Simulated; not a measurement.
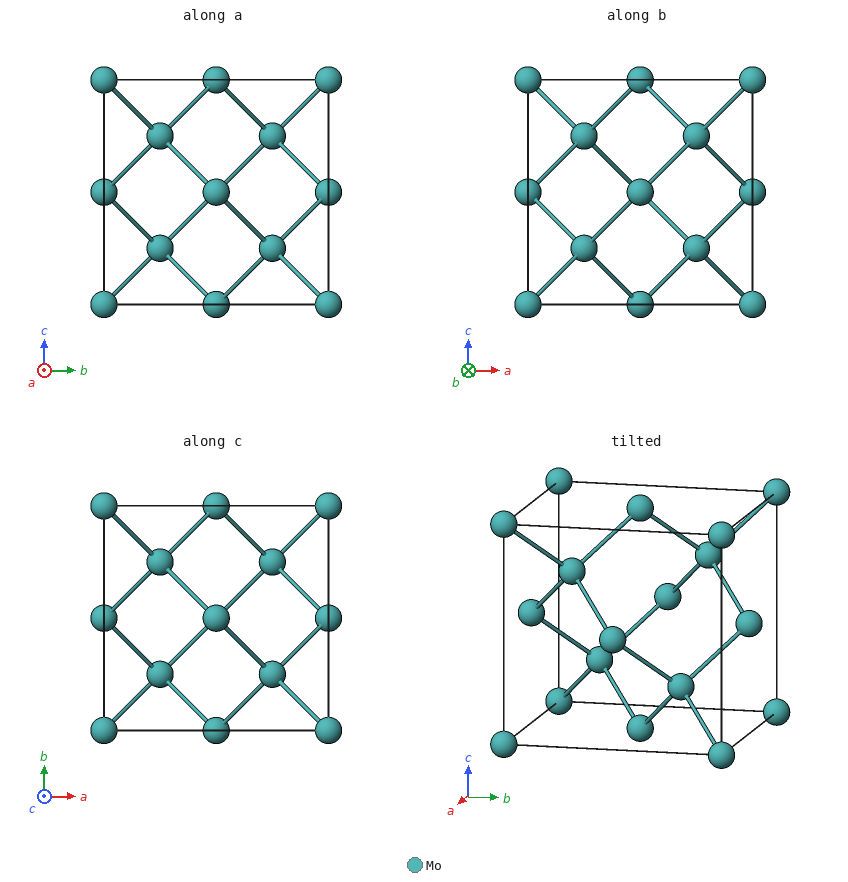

The figure gives a ball-and-stick picture of the atoms, viewed along the a axis, along the b axis, along the c axis and slightly off an axis. The lines enclose the conventional unit cell; boundary atoms appear with their images.

Lattice parameters: a = 5.6882 Å, b = 5.6882 Å, c = 5.6882 Å, α = 90.000°, β = 90.000°, γ = 90.000°.

Question: Set out the cell and atoms as a CIF in P1 with every atom of the cell.

Answer:
```cif
data_structure
_symmetry_space_group_name_H-M 'P 1'
_symmetry_Int_Tables_number 1
_cell_length_a 5.6882
_cell_length_b 5.6882
_cell_length_c 5.6882
_cell_angle_alpha 90.000
_cell_angle_beta 90.000
_cell_angle_gamma 90.000
_cell_volume 184.04
loop_
_atom_site_label
_atom_site_type_symbol
_atom_site_fract_x
_atom_site_fract_y
_atom_site_fract_z
_atom_site_occupancy
Mo1 Mo 0.0000 0.0000 0.0000 1
Mo2 Mo 0.2500 0.7500 0.7500 1
Mo3 Mo 0.0000 0.5000 0.5000 1
Mo4 Mo 0.2500 0.2500 0.2500 1
Mo5 Mo 0.5000 0.0000 0.5000 1
Mo6 Mo 0.7500 0.7500 0.2500 1
Mo7 Mo 0.5000 0.5000 0.0000 1
Mo8 Mo 0.7500 0.2500 0.7500 1
```

Source of the structure: a structure type filled with this element by a generator (whether the element takes this form wasn't checked). Earlier steps of the study, as a rule a relaxation of our own, may have changed the cell and positions, so they can lie some per cent off the listed ones. The program was used for an electronic-structure calculation on it.

Run time: the run behind this (2 atoms in its input) took 46 s of wall time on one thread of Arm Neoverse V2, with a peak memory of 0.46 GiB. Command: `dft run input.yaml --threads 1 --pin off --max-ram 2048MiB --backend cpu --events-out ev --progress --plain --runs-dir out`. The host was shared, and the program was a development build.
